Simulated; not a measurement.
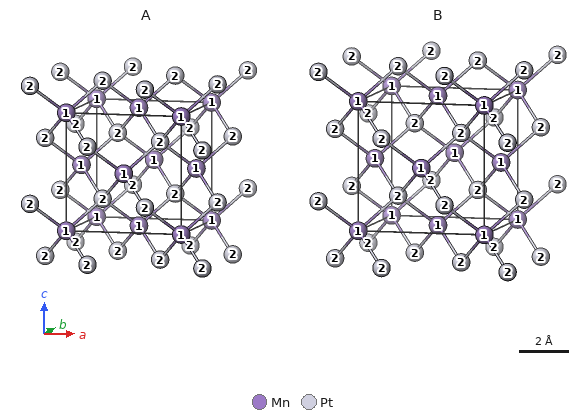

Two geometries of solid MnPt (a generated structure, set up in F-43m) (coarse preliminary run), drawn at one scale. One is the start of a relaxation, the other its converged end. The picture is a ball-and-stick view of the conventional cell (4 times the calculation's cell), seen slightly off an axis. Lengths and directions refer to the drawn axes.

Level of theory: DFT PBE, scalar-relativistic, plane waves, PAW. Settings: plane-wave cutoff 420 eV; k-point mesh 6 × 6 × 6; occupations gaussian; smearing width 0.1 eV; collinear spin; cell and atoms relaxed; force threshold 0.04 eV/Å; at most 70 steps.

Which one is relaxed?

Answer. Structure B is the relaxed one. Over 5 accepted moves (7 points after the start) the energy falls by 1.687 eV per cell of the calculation. All forces vanish by symmetry, so only the cell relaxes. Pressure: 75.61 GPa at the start and 0.10 GPa at the end. The SCF was repeated twice at an unchanged geometry on a basis and grid sized afresh for the cell, which shifted the energy by 17.7 meV per cell of the calculation at most. No atom moves by more than 0.005 Å relative to the cell. The drawn cell changes as follows: a = b = c 4.875 → 5.347 Å (+9.7 %); the volume changes by +32.0 %. Among the contacts that change: Mn1–Pt2 2.111 → 2.315 Å. The space group stays F-43m (No. 216). The program noted that the starting moments weren't kept. The run took 79 s on 1 thread of Intel(R) Xeon(R) Processor @ 2.50GHz (Skylake/Cascade Lake) (shared host), peak memory 0.36 GiB.
